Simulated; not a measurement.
Run report: TiPbO$_{3}$, single-point calculation

System: TiPbO$_{3}$ (Pm-3m, 5 atoms in the cell).
Method: DFT PBEsol, scalar-relativistic, plane waves, PAW, no spin polarisation.

The structure was built on a prototype by a generator; it need not be a known phase. Figures and captions count atoms from 1; the log counts them from 0 in places.

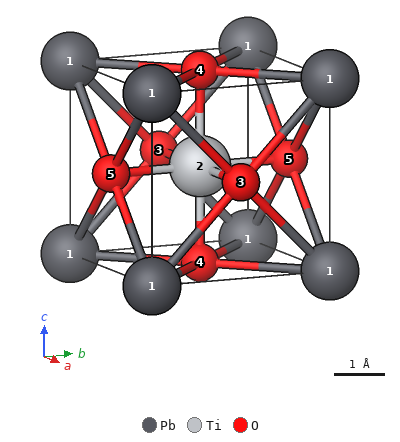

**Figure 1.** The structure as given in the input (ball-and-stick view of the cell of the calculation, seen slightly off an axis; atoms are numbered from 1 in the order of the input). An atom can appear more than once, as a periodic image.

## Results in brief

- outcome: converged
- space group (tolerance 0.01 Å): Pm-3m (221)
- electrons treated: 44
- free energy: −15915.4371 eV
- Fermi energy: 11.130 eV
- gap on the k-point mesh: 1.60 eV
- pressure: −6.35 GPa
- largest force (length of the vector): under 0.001 eV/Å
- hardware: 4 threads of Arm Neoverse V2, 24 GiB of memory available, shared host
- wall time: 0.57 s (CPU time 1.6 s)
- peak memory: 0.34 GiB

## Remarks

Spin–orbit coupling is left out, which matters for Pb. The cell is under a tension of 6.4 GPa at this level, so it is not at its equilibrium volume.

## The input
```yaml
crystal:
  lattice:
    - [3.9674017265, 0.0, 0.0]
    - [0.0, 3.9674017265, 0.0]
    - [0.0, 0.0, 3.9674017265]
  atoms:
    - { symbol: Pb, position: [0.0, 0.0, 0.0] }
    - { symbol: Ti, position: [0.5, 0.5, 0.5] }
    - { symbol: O, position: [0.0, 0.5, 0.5] }
    - { symbol: O, position: [0.5, 0.5, 0.0] }
    - { symbol: O, position: [0.5, 0.0, 0.5] }
basis:
  ecutwfc: 420
kpoints:
  mp_grid: { grid: [4, 4, 4] }
hamiltonian:
  xc: pbesol
scf:
  occupations: { method: gaussian, width: 0.1 }
output:
  forces: true
  stress: true
  eigenvalues: true
```

Launched with:
```bash
dft run input.yaml --threads 4 --pin off --max-ram 9216MiB --backend cpu --events-out ev --progress --plain --runs-dir out
```

## Output
```
Engine: dft, aarch64-unknown-linux-gnu
Pseudopotentials: kind: paw
Pseudopotential: Pb, paw, valence charge 14, recommended cutoff 420 eV (normal), Pb.paw
Pseudopotential: Ti, paw, valence charge 12, recommended cutoff 420 eV (normal), Ti.paw
Pseudopotential: O, paw, valence charge 6, recommended cutoff 420 eV (normal), O.paw
Functional definition: PBEsol
  exchange = pbesol_x
  correlation = pbesol_c
Crystal: 5 atoms, lattice volume = 62.448 Å³
Basis set: ecut = 420 eV, 1213 PW (Γ), exchange–correlation on 54×54×54 points (8 copies of the dense FFT grid, shifted against one another)
Bands: 27, of which v1, the nominal top of the filled ones, is band 22 counted from 1 (21 counted from 0)
Symmetry: 48 space group operations
Space group: Pm-3m (ITA 221), of the structure as read, at distance tolerance 4.0e-5 Å
k-points: 10 of 64
Non-local potential: Pb, projectors of the file, l = 0: 2, l = 1: 2, l = 2: 2, l = 3: 2
Non-local potential: Ti, projectors of the file, l = 0: 3, l = 1: 2, l = 2: 3, l = 3: 1
Non-local potential: O, projectors of the file, l = 0: 2, l = 1: 2, l = 2: 1
PAW form: soft (Blöchl's): semilocal exchange-correlation on the pseudo side does not see the compensation charge
PAW frozen core: Pb, regenerated for the run's functional, and the local potential with it (the file was generated under x = pbe(κ = 0.804, μ = 0.2195149727645171), c = pbe(β = 0.06672455060314922))
PAW frozen core: Ti, regenerated for the run's functional, and the local potential with it (the file was generated under x = pbe(κ = 0.804, μ = 0.2195149727645171), c = pbe(β = 0.06672455060314922))
PAW frozen core: O, regenerated for the run's functional, and the local potential with it (the file was generated under x = pbe(κ = 0.804, μ = 0.2195149727645171), c = pbe(β = 0.06672455060314922))
PAW one-centre angular grid: Pb, 590 points (default); XC on 64 Gauss nodes
PAW one-centre angular grid: Ti, 590 points (default); XC on 64 Gauss nodes
PAW one-centre angular grid: O, 110 points (default); XC on 64 Gauss nodes
Initial density: superposition of atomic densities (neutral atoms: chi_scale 0, normalization atom), corrected by the library's trained network
Initial wavefunctions: pseudopotential atomic-orbital guess
Functional: x = pbesol(κ = 0.804, μ = 0.12345679012345678), c = pbesol(β = 0.046)
SCF iter   1: F=—  HF=-15915.470081 eV  |F-HF|=—  |Δ(HF+E_count)|=         —  Δρ=1.66e-2  dr2=1.48e-1  ethr=1.77e-3  ⟨swp⟩=6.3  Hψ=1258  notcnv=0
preconditioner: auto → Resta (q_TF=auto, 2.574 Å⁻¹)  ε∞=6.3  [insulator: Δε(μ)=1.462 eV  Ē_g=12.297 eV  σ=0.100 eV  W_gap=1.00  n_scr=18 (ndim 8)  ℏωp=28.2 eV  f_vac=0.000  D(μ)=0.00/eV (n_scr^D=0)  ε∞_Penn≈6.3]
SCF iter   2: F=—  HF=-15915.439537 eV  |F-HF|=—  |Δ(HF+E_count)|=   3.05e-2  Δρ=4.20e-3  dr2=1.22e-2  ethr=3.36e-4  ⟨swp⟩=2.2  Hψ=445  notcnv=0  defer=9
SCF iter   3: F=—  HF=-15915.437411 eV  |F-HF|=—  |Δ(HF+E_count)|=   2.13e-3  Δρ=1.05e-3  dr2=5.51e-4  ethr=2.77e-5  ⟨swp⟩=2.0  Hψ=343  notcnv=0  defer=9
SCF iter   4: F=—  HF=-15915.437390 eV  |F-HF|=—  |Δ(HF+E_count)|=   2.06e-5  Δρ=1.09e-4  dr2=3.22e-6  ethr=1.25e-6  ⟨swp⟩=2.1  Hψ=329  notcnv=0  defer=9
SCF iter   5: F=—  HF=-15915.437127 eV  |F-HF|=—  |Δ(HF+E_count)|=   2.63e-4  Δρ=2.64e-5  dr2=3.32e-7  ethr=7.31e-9  ⟨swp⟩=2.1  Hψ=478  notcnv=0  defer=9
SCF iter   6: F=-15915.437127 eV  HF=-15915.437127 eV  |F-HF|=5.71e-9  |Δ(HF+E_count)|=   1.42e-7  Δρ=3.71e-6  dr2=7.15e-9  ethr=2.27e-10  ⟨swp⟩=9.0  Hψ=1183  notcnv=0
SCF 1 converged in 6 iterations: F = -15915.437127 eV  dr2 = 7.15e-9
  greatest PAW one-centre occupation: 0.999 electrons in one spin orbital (limit 2), on the Ti atom at site 1 (counted from 0), in its partial waves of l = 0
SCF converged after 6 iterations
Free energy (F): -15915.437127 eV
Harris-Foulkes:  -15915.437127 eV  (|F-HF|=5.71e-9)
Internal energy: -15915.437127 eV  (E = F + TS)
E sigma→0 (E₀):  -15915.437127 eV
Fermi energy:    11.130036 eV
--- Per-component energies (eV) ---
  E_band       = -171.616069
  E_kinetic    = 1079.331601
  E_local      = -2585.600899  (includes V_loc(G=0)·N_el)
  E_nonlocal   = 500.420301
  E_hartree    = 985.811358
  E_xc         = -536.297282
  E_vxc        = -537.105837  (∫ρ·V_xc dr)
  E_paw        = -11727.353555  (= ΣΔE_a)
  E_vpaw       = -600.293973  (= ΣTr[D̂ρ^β])
  E_aug_tail   = 0.007469  (compensation charges beyond the density's cutoff)
  E_ewald      = -3632.063484
  E_core_change = 0.307365  (= ΣΔE_core)
  E_smearing   = -0.000000  (= −TS)
  E_closure    = -0.000000  (closes the sum)
  Σ components = -15915.437127   (vs F -15915.437127, Δ=0.00e0)
--- Forces (eV/Å), atoms counted from 1 ---
  atom   1  Pb    -0.00000000     0.00000000     0.00000000
  atom   2  Ti     0.00000000     0.00000000     0.00000000
  atom   3  O      0.00000000     0.00000000     0.00000000
  atom   4  O      0.00000000    -0.00000000     0.00000000
  atom   5  O      0.00000000    -0.00000000    -0.00000000
  max |Σ_I F_I| component: 1.37e-28 eV/Å
--- Stress (GPa, compression-positive) ---
       -6.351305       0.000000       0.000000
       -0.000000      -6.351305       0.000000
        0.000000       0.000000      -6.351305
  P = ⅓ Tr σ = -6.3513 GPa (-63.513 kbar)
--- Band table (eV; the first three rows and the last of 10) ---
  k-point 0: bands = ["-46.3054", "-22.6460", "-22.6460", "-22.6460", "-7.4591", "-6.3798", "-6.3798", "-5.1655", "-5.1655", "-5.1655", "-5.0181", "-5.0181", "4.3678", "6.5029", "6.5029", "6.5029", "8.8962", "8.8962", "8.8962", "9.3831", "9.3831", "9.3831", "11.9326", "11.9326", "11.9326", "14.0784", "14.0784"]
  k-point 1: bands = ["-46.3050", "-22.6751", "-22.6449", "-22.6449", "-7.2085", "-6.2921", "-6.2837", "-5.1864", "-5.1864", "-5.1638", "-5.1270", "-5.0071", "3.5833", "6.6074", "6.7385", "6.7385", "8.3162", "8.3162", "8.7733", "9.1274", "9.3263", "9.3263", "11.9358", "12.8398", "12.8398", "14.0802", "15.0115"]
  k-point 2: bands = ["-46.3045", "-22.7039", "-22.6438", "-22.6438", "-6.9315", "-6.2124", "-6.1651", "-5.2585", "-5.2071", "-5.2071", "-5.1621", "-4.9998", "3.1186", "5.7734", "7.1967", "7.1967", "7.5735", "7.5735", "8.6564", "9.4065", "9.4065", "10.3332", "11.9391", "12.9780", "13.5913", "13.5913", "14.0817"]
  k-point 9: bands = ["-46.3025", "-22.6984", "-22.6984", "-22.6984", "-6.2694", "-6.2694", "-6.2694", "-5.1206", "-5.1206", "-4.7579", "-4.7579", "-4.7579", "4.6032", "4.9807", "4.9807", "4.9807", "5.4481", "6.0131", "6.0131", "10.0051", "10.0051", "10.0051", "13.9112", "13.9112", "13.9112", "16.9169", "16.9169"]
```
